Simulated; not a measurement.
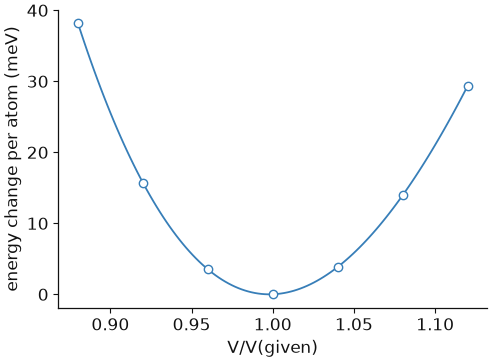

The figure shows the energy change per atom against V/V(given).

Calculation: plane-wave DFT, scalar-relativistic PAW made under PBE with cores redone for the functional, no dispersion; the given relaxed cell is scaled uniformly, energy at zero smearing counts from the unscaled cell, pressure at the given Fermi-Dirac smearing is positive in compression. Level: LDA, no spin polarisation.

For which of these solids was it computed?
A. Ca, P6_3/mmc (No. 194), 38.2 Å³/atom
B. K, P6_3/mmc (No. 194), 64.7 Å³/atom
C. Bi, R-3m (No. 166), 33.5 Å³/atom

A, Ca: energy change per atom from 0.00 meV to 38.18 meV, V0 38.15 Å³/atom, B0 19.4 GPa. The others give: Bi, energy change per atom from 0 meV to 104 meV, V0 33.52 Å³/atom, B0 54.3 GPa; K, energy change per atom from 0.00 meV to 14.20 meV, V0 64.26 Å³/atom, B0 4.47 GPa.

For Bi, limits of the calculation: bonds stretch with the cell, so the curve is stiffer than the relaxed crystal.

Time and hardware: 21 timed runs behind this (inputs of 2 to 4 atoms) needed 1.4 to 9.8 s of wall time each (median 3.1 s), on 2 to 4 threads (processor not recorded). The program was a development build.
